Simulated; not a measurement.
# Calculations on B$_{48}$N$_{47}$

## 1. Relaxation

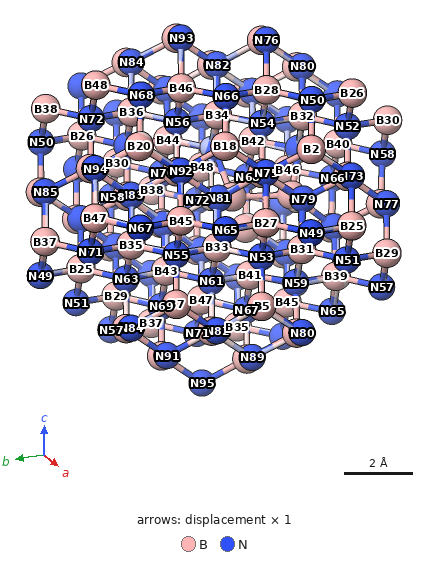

A relaxation of a defect cell of composition B$_{48}$N$_{47}$ (cell charge −1). The starting structure is drawn faded, the final one solid; purple arrows show the displacements, at their true length.

A ball-and-stick model of the atoms within 5.8 Å of the atom that moves most (axes of the cell of the calculation (origin shifted)), seen from a free direction.

Theory: DFT, PBEsol, PAW, plane waves. Set-up: plane-wave cutoff 420 eV; k-point mesh 1 × 1 × 1; mesh shifted by (0.25, 0.25, 0.25); no spin polarisation; atoms relaxed in a fixed cell; force threshold 0.03 eV/Å; at most 80 steps.

Q: Atoms of which element are displaced furthest, and by how much?

A: Boron: up to 0.62 Å, against 0.11 Å for nitrogen.

Q: Describe the change and its energy.

A: Over 18 accepted moves (21 points after the start) the energy falls by 3.219 eV per cell of the calculation. Largest force component: 2.1 eV/Å at the start, 0.016 eV/Å at the end. The line search rejected the trial steps at points 12, 18, 20 of the run, counted from 0. The largest move is that of a B atom, 0.62 Å roughly along [1 −2 0]. Largest moves by element: B 0.62 Å, N 0.11 Å. The cell stays as it was. Among the contacts that change: B–B 2.545 → 1.768 Å, B–N 1.563 → 2.213 Å, B–N 1.550 → 1.727 Å, B–N 1.517 → 1.609 Å. New near contacts form: B–B (2.54 → 1.77 Å). Near contacts open: B–N (1.56 → 2.21 Å). Bond angles that change, for instance: B–N–B 110.1° → 93.6°, B–N–B 110.8° → 125.7°, B–N–B 109.8° → 123.0°. The run took 2.4 min on 8 threads of Arm Neoverse-V1, peak memory 1.2 GiB.

Limits of the set-up: the periodic images lie only 7.6 Å apart, so the values are limited by the cell's size; the cell is charged, on a uniform background, and energies carry no finite-size correction.

## 2. Relaxation

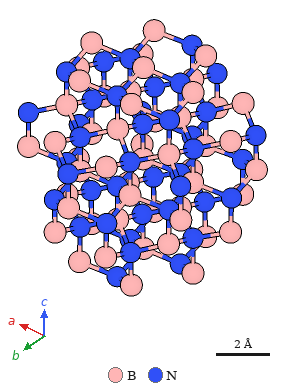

A defect cell of composition B$_{48}$N$_{47}$, before the relaxation. A ball-and-stick model of the atoms within 5.0 Å of the atom that moves most (axes of the cell of the calculation), seen from a free direction.

The calculation used an electronic-structure code, DFT, PBEsol, PAW, plane waves.

Settings: plane-wave cutoff 420 eV; k-point mesh 1 × 1 × 1; mesh shifted by (0.25, 0.25, 0.25); collinear spin; atoms relaxed in a fixed cell; force threshold 0.03 eV/Å; at most 80 steps.

```xyz
95
Lattice="7.6230 0.0000 0.0000 0.0000 8.8023 0.0000 0.0000 0.0000 8.4066" Properties=species:S:1:pos:R:3 pbc="T T T"
B     0.0213    1.4597    8.3845
B     7.6080    1.4353    4.1882
B     2.5557    1.4696    8.3815
B     2.5211    1.4624    4.2260
B     1.2289    3.6827    8.3882
B     1.2613    3.6665    4.1902
B     0.0044    5.8780    8.3987
B     0.0228    5.8794    4.2070
B     5.0757    1.4784    0.0362
B     5.1077    1.4873    4.2125
B     3.8206    3.6707    8.3917
B     3.7794    3.6587    4.2074
B     2.5205    5.8346    8.4018
B     2.5147    5.8665    4.1794
B     1.2558    8.0439    0.0272
B     1.3006    8.0755    4.2008
B     6.3419    3.6338    8.3639
B     6.3374    3.6555    4.2084
B     5.0831    5.8711    0.0161
B     5.0886    5.8734    4.2105
B     3.8085    8.0923    8.4021
B     3.8219    8.0440    4.1899
B     6.3472    8.0651    0.0094
B     6.3670    8.0876    4.2032
B     1.2865    0.7245    2.1006
B     1.2710    0.7062    6.2812
B     0.0040    2.9426    2.1077
B     0.0180    2.9033    6.3084
B     3.8121    0.7311    2.1297
B     3.7985    0.7501    6.3228
B     2.5496    2.9497    2.1095
B     2.5310    2.9107    6.3057
B     1.2506    5.1528    2.1127
B     1.2739    5.1501    6.2962
B     0.0097    7.3216    2.1180
B     7.5861    7.3514    6.3158
B     6.3449    0.7087    2.0773
B     6.3670    0.7321    6.3203
B     5.0837    2.8944    2.1176
B     5.0631    2.9186    6.3365
B     3.8453    5.1681    2.0974
B     3.8280    5.0911    6.3120
B     2.5477    7.3225    2.1267
B     2.5593    7.3078    6.3161
B     6.3530    5.1657    2.0959
B     6.3518    5.1529    6.3109
B     5.0903    7.3170    2.1365
B     5.0910    7.3398    6.3076
N     7.6218    1.4418    1.6099
N     0.0317    1.4743    5.7482
N     2.5566    1.4727    1.5941
N     2.5355    1.4808    5.8123
N     1.2828    3.6957    1.5754
N     1.2355    3.6433    5.7610
N     0.0093    5.8710    1.6162
N     0.0045    5.8559    5.7637
N     5.0979    1.4527    1.5784
N     5.0616    1.4752    5.7898
N     3.8475    3.6932    1.5782
N     3.8224    3.6531    5.7602
N     2.5527    5.8816    1.5923
N     2.5204    5.8832    5.7923
N     1.2534    8.0937    1.5686
N     1.3042    8.0797    5.7497
N     6.3800    3.6425    1.5500
N     6.3711    3.6489    5.7860
N     5.0958    5.9014    1.5608
N     5.0680    5.8617    5.7739
N     3.8081    8.0588    1.5859
N     3.7982    8.0685    5.7740
N     6.3601    8.0824    1.5412
N     6.3662    8.0969    5.7813
N     1.2271    0.7342    3.6954
N     1.2771    0.7532    7.9019
N     0.0299    2.9217    3.7110
N     7.6165    2.9269    7.8786
N     3.8203    0.7584    3.6479
N     3.8135    0.7275    7.8723
N     2.5166    2.9580    3.6952
N     2.5662    2.9080    7.8726
N     1.2671    5.1561    3.6897
N     1.2566    5.1528    7.8864
N     7.6167    7.3140    3.7056
N     7.5902    7.3181    7.9000
N     6.3419    0.7186    3.6696
N     6.3755    0.7517    7.8740
N     5.0688    2.9620    3.7027
N     5.0932    2.9393    7.8638
N     3.7871    5.1268    7.8738
N     2.5574    7.3436    3.6685
N     2.5577    7.3506    7.8735
N     6.3438    5.1184    3.6663
N     6.3223    5.1227    7.8957
N     5.0639    7.3582    3.6563
N     5.0879    7.3538    7.8505
```

Q: Predict the outcome.

A: The largest move is that of B14, 0.11 Å along [0 −1 2]. By element the largest moves are B 0.11 Å, N 0.06 Å. The cell stays as it was. Among the contacts that change: B14–N62 1.613 → 1.532 Å, B36–N64 1.628 → 1.559 Å, B29–N77 1.518 → 1.574 Å, B7–N55 1.624 → 1.575 Å. Among the angles between lasting bonds that change: B14–N90–B43 108.3° → 113.0°, N79–B12–N87 111.8° → 107.3°, N62–B14–N81 109.3° → 113.6°. Over 5 accepted moves (6 points after the start) the energy falls by 1.861 eV per cell of the calculation. Largest force component: 2.3 eV/Å at the start, 0.018 eV/Å at the end. The line search rejected the trial step at point 3 of the run, counted from 0. Cost: 50 s on 8 threads of Intel(R) Xeon(R) 6975P-C, peak memory 2 GiB.

After the run, drawn alike:

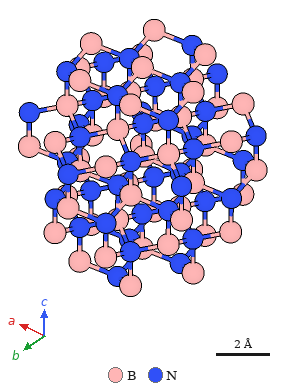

Limits of the set-up: the periodic images lie only 7.6 Å apart, so the values are limited by the cell's size.

## 3. Defect

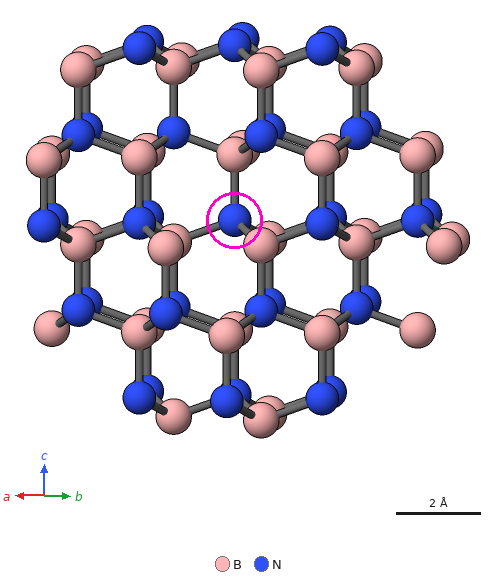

Perfect BN. The picture is a ball-and-stick view of the atoms within 5.4 Å of one point, in a slice 5.0 Å thick across the line of sight, seen from a free direction.

Computed with DFT, PBEsol, PAW, plane waves. Set-up: plane-wave cutoff 420 eV; k-point mesh 1 × 1 × 1; mesh shifted by (0.25, 0.25, 0.25); no spin polarisation. Fermi-Dirac smearing of 0.01 eV. A uniform background neutralises the charged cell. The axes drawn are those of the host's conventional cell.

A nitrogen atom is taken out (a vacancy) at the ringed place, in charge state −1. The supercell has 96 sites, and the atoms are relaxed at the host's cell.

Question: How do the neighbours respond?

Answer: Around the empty N site the host had 4 B at 1.56 to 1.57 Å; after relaxation the nearest atoms are 1 B at 1.18 Å. Of the host's atoms, a boron atom moves furthest from its site, by 0.61 Å.

The relaxed defect, seen from the same direction:

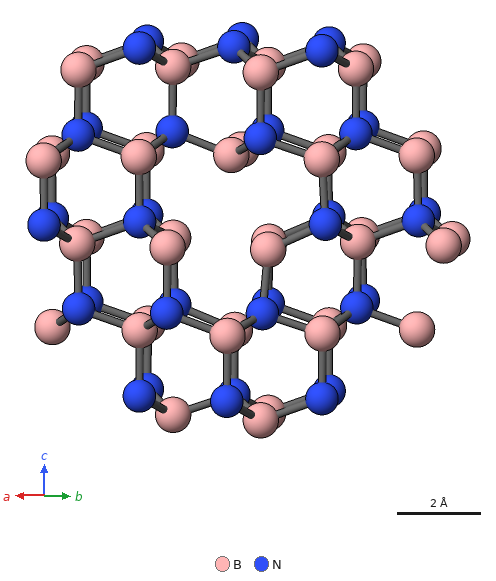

Limits of the set-up: the periodic images lie only 7.6 Å apart, so the values are limited by the cell's size; the cell is charged, on a uniform background, and energies carry no finite-size correction.
